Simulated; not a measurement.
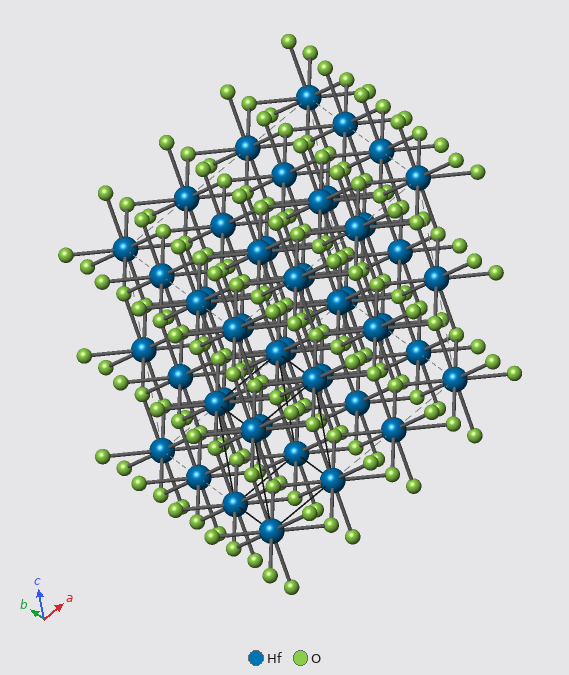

The image is a ball-and-stick drawing of a crystal, viewed slightly off an axis. A block of 3×3×2 cells is shown, with one simulation cell in solid outline. A few atoms beyond the faces are included.

Input deck:
```yaml
crystal:
  lattice:
    - [0.0128988298, 2.5291823194, 2.5291823194]
    - [2.5291823194, 0.0128988298, 2.5291823194]
    - [2.5420811492, 2.5420811492, 0.0]
  atoms:
    - { symbol: Hf, position: [0.0, 0.0, 0.0] }
    - { symbol: O, position: [0.2492727742, 0.2492727742, 0.2507272258] }
    - { symbol: O, position: [0.7507272258, 0.7507272258, 0.7492727742] }
kpoints:
  mp_grid: { grid: [8, 8, 8] }
  band_path:
    path:
      - [0.0, 0.0, 0.0]
      - [0.5, 0.0, 0.5]
      - [0.625, 0.25, 0.625]
      - [0.375, 0.375, 0.75]
      - [0.5, 0.5, 0.5]
      - [0.5, 0.25, 0.75]
    npoints: 1
hamiltonian:
  xc: r2scan
scf:
  occupations: { method: fixed }
  n_extra_bands: 4
output:
  forces: true
  stress: true
  eigenvalues: true
```

All computed values are from the program, DFT, r2SCAN, plane waves, PAW. Settings: plane-wave cutoff 500 eV, an 8×8×8 mesh of k-points, no spin polarisation.

> Classify it as metallic or gapped, with the value.

An insulator at this level, with a gap of 4.30 eV, direct.

> What pressure does the calculation give for this cell?

The computed pressure is 0.0 GPa, close to zero. The stress isn't hydrostatic: its largest component is 0.8 GPa in size.

It goes back to a structure type filled with these elements by a generator (whether the compound takes this form wasn't checked). The cell was then strained or its atoms displaced on purpose. It went into a calculation with the program.

Timing: the r2SCAN single point behind this (3 atoms in its input) took 3.5 s of wall time on 4 threads (processor not recorded). The program was a development build.
